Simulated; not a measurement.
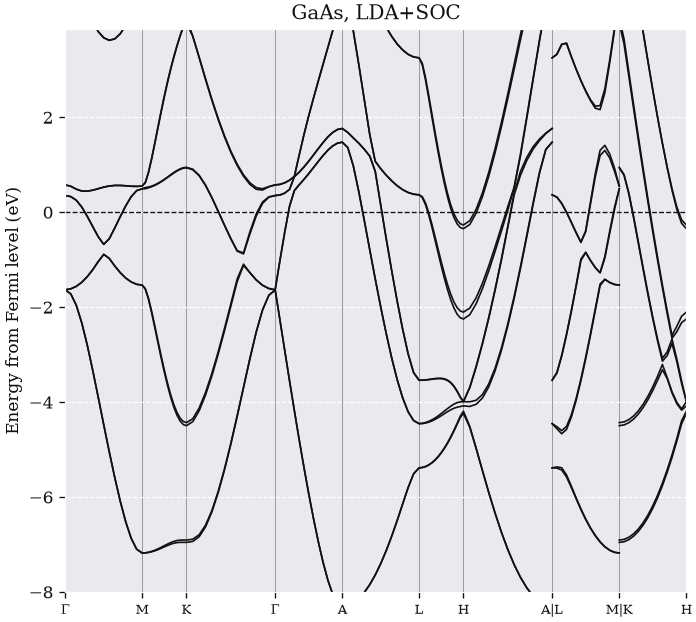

Band structure. Energies are counted from the Fermi level.

System: GaAs, space group P-6m2, 2 atoms in the cell.

```cif
data_structure
_symmetry_space_group_name_H-M 'P-6m2'
_symmetry_Int_Tables_number 187
_cell_length_a 3.6064
_cell_length_b 3.6064
_cell_length_c 3.5732
_cell_angle_alpha 90.000
_cell_angle_beta 90.000
_cell_angle_gamma 120.000
_cell_volume 40.25
loop_
_atom_site_label
_atom_site_type_symbol
_atom_site_symmetry_multiplicity
_atom_site_Wyckoff_symbol
_atom_site_fract_x
_atom_site_fract_y
_atom_site_fract_z
_atom_site_occupancy
Ga1 Ga 1 b 0.00000 0.00000 0.50000 1
As1 As 1 e 0.66667 0.33333 0.00000 1
```

LDA, built-in PAW, spin-orbit coupling, no magnetisation, 7×7×6 k mesh, 420 eV cutoff, Fermi-Dirac smearing of 0.05 eV.

Is there a gap at the Fermi level?

Answer. A metal: 8 spinor bands cross the Fermi level along this path (the two partners of a degenerate pair count as two).

Which levels at Γ lie nearest to the Fermi level?

Answer. At Γ the nearest levels lie 1.63 eV below and 0.35 eV above the Fermi level.

On which lines of the path do bands cross the Fermi level?

Answer. Bands cross the Fermi level on Γ–M, K–Γ, Γ–A, A–L, L–H, H–A, L–M and K–H, and not on M–K.

The PAW data sets were made with another functional. The k mesh is thin for a metal, so its Fermi level is uncertain. The cell is at −6 GPa in this functional. The usual form of GaAs is zincblende. The cell was invented and not relaxed, so its bond lengths can be off.

Timing: the LDA band structure with spin-orbit coupling behind this (2 atoms in its input) took 14 s on 2 threads of Arm Neoverse V2, with a peak memory of 0.47 GiB. The command was `dft run input.yaml --threads 2 --pin off --max-ram 5632MiB --backend cpu --events-out ev --progress --plain --runs-dir out`. The host was shared with other jobs. The program was a development build.
